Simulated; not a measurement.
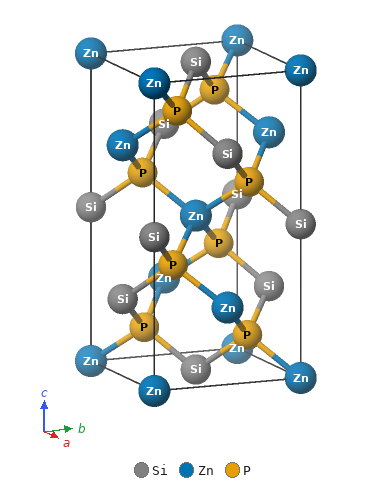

Structure drawing (ball-and-stick), viewed slightly off an axis. The conventional unit cell is outlined; an atom on or near a face, edge or corner is repeated at each equivalent position. Cell: a = 5.34 Å, b = 5.34 Å, c = 10.53 Å, α = 90.00°, β = 90.00°, γ = 90.00°.

Origin: a generated cell, made by putting these elements into a known structure type (the compound may or may not exist in this form); unrelaxed. It was the input of a calculation with the program.

Give a description of the structure.

Answer. The solid is ZnSiP2. Its lattice is body-centred tetragonal, its space group I-42d (No. 122). The structure type is chalcopyrite. In the cell are 4 Zn, 4 Si, 8 P, which makes 4 formula units. Each Si atom is coordinated by four P in a tetrahedral arrangement at about 2.3 Å. Zn bonds to four P in a tetrahedral arrangement at about 2.3 Å. Each P atom is coordinated by two Si and two Zn in a tetrahedral arrangement (about 2.3 Å to Si, 2.3 Å to Zn). The bonds build a three-dimensional framework.

The numbers come from an electronic-structure code, DFT, PAW plane waves, r2SCAN, using a basis cut at 500 eV, k-points about 0.22 Å⁻¹ apart, Gaussian smearing of 0.029 eV, no spin polarisation.

Metal or not?

Answer. A semiconductor at this level, with a gap of 1.60 eV on the k-mesh.

List the Bader charges.

Answer. Zn +0.66 e; Si +2.12 e; P -1.39 e.

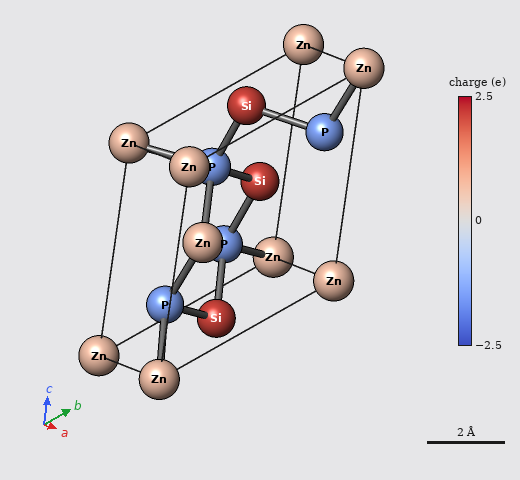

The atoms coloured by those charges. The run's cell of 8 atoms is drawn, so axes and origin can differ from the first picture.

Can this geometry be taken as optimised?

Answer. No. The largest force is 0.16 eV/Å, on P. The pressure is 0.6 GPa, so the cell would expand.

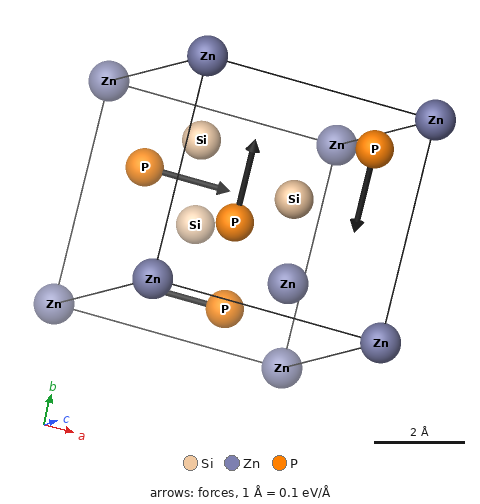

The forces as arrows. The run's cell of 8 atoms is drawn, so axes and origin can differ from the first picture.

The run behind this (8 atoms in its input) took 2.5 min (wall time) on one thread (processor not recorded). Command: `dft run input.yaml --threads 1 --pin off --max-ram 2560MiB --backend cpu --events-out ev --progress --plain --runs-dir out`. The program was a development build.
